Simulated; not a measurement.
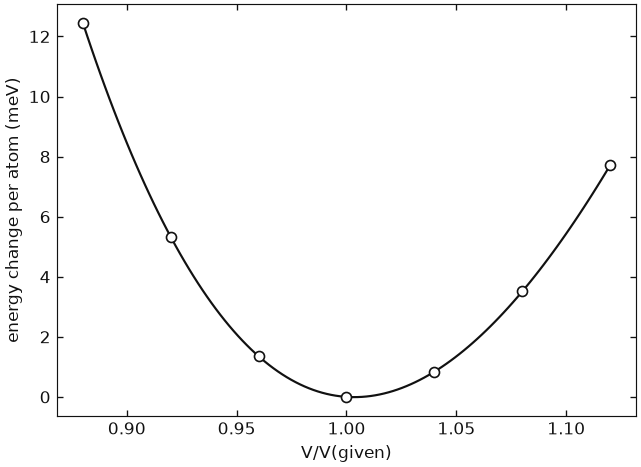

The picture above shows the energy change per atom against V/V(given).

Method: plane-wave DFT, scalar-relativistic PAW made under PBE with cores redone for the functional, no dispersion; the given relaxed cell is scaled uniformly, energy at zero smearing counts from the unscaled cell, pressure at the given Fermi-Dirac smearing is positive in compression. Level: RPBE, no spin polarisation.

**For which of these solids was it computed?**
A. Hf, P6_3/mmc (No. 194), 23.3 Å³/atom
B. Cs, P6_3/mmc (No. 194), 131.4 Å³/atom
C. Pb, Pm-3m (No. 221), 35.8 Å³/atom

B, Cs: energy change per atom from 0.00 meV to 12.45 meV, V0 131.9 Å³/atom, B0 1.64 GPa. The others give: Pb, energy change per atom from 0.00 meV to 65.27 meV, V0 35.88 Å³/atom, B0 30.8 GPa; Hf, energy change per atom from 0 meV to 126 meV, V0 23.29 Å³/atom, B0 101 GPa.

Cost: 21 timed runs behind this (RPBE equation of state) took 0.79 to 15 s of wall time each (median 2.6 s), on 2 threads of Arm Neoverse V1 or Arm Neoverse V2 (where recorded). Some hosts were shared, so the times are rough. The program was a development build.
